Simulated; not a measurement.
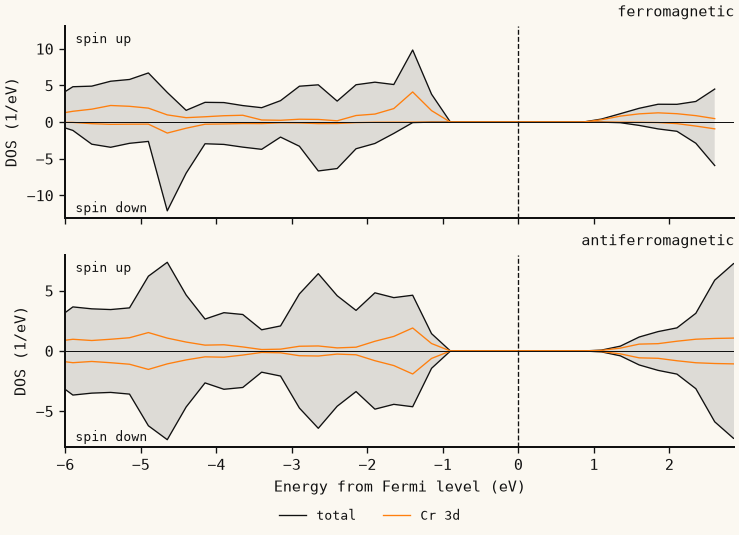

Spin-resolved densities of states of YCrO$_{3}$, space group Pm-3m, 10 atoms in the cell, a structure borrowed from another compound, in two magnetic states on the same cell (spin down negative; each from its own Fermi level). Method: DFT with PBE, PAW plane waves, Ueff = 3.79 eV on Cr d, spin-polarised, 6×6×3 k mesh.

How does the magnetic order change the electronic structure?

Ferromagnetic: net moment 6.0 μB, local moments 6.3 μB in all, gap 1.94 eV; antiferromagnetic: net moment 0.0 μB, local moments 6.2 μB in all, gap 2.17 eV.

Which of these states is lowest in energy?

The two lowest lie within 6 meV an atom, the antiferromagnetic one lower, which is too close to call at this level.

The structure was built from a prototype or by substitution, so it need not be a known phase.

Run times: of two timed runs behind this (inputs of 10 atoms), the shorter took 39 s of wall time and the longer 48 s, on 2 threads (processor not recorded). The program was a development build.
